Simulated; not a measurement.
System: SrGeO₃.

Computed with an electronic-structure code: relaxed lattice of one prototype by several density functionals, zero stress, symmetry kept, spin-unpolarised plane waves.

```tsv
setting	value
prototype	cubic perovskite
atoms in cell	5
periodic directions	3
```

What does the calculation give for the volume per atom by functional? The cases: PBEsol; PBE; r2SCAN; LDA.

The least value, 10.660 Å³, is that of LDA, and the largest, 11.464 Å³, that of PBE. In rising order: LDA (10.660), r2SCAN (10.999), PBEsol (11.003), PBE (11.464), in Å³. The lattice constant a, in Å, is 3.803 for PBEsol, 3.856 for PBE, 3.803 for r2SCAN and 3.763 for LDA.

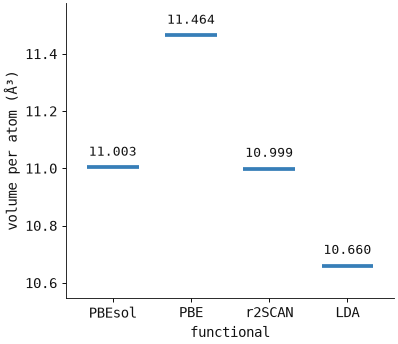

Timing: 4 timed runs behind this (inputs of 5 atoms) took 3.8 to 6.6 s of wall time each, on 2 threads of AMD EPYC 7R13 (Zen 3). The hosts were shared, so the times are rough. The program was a development build.
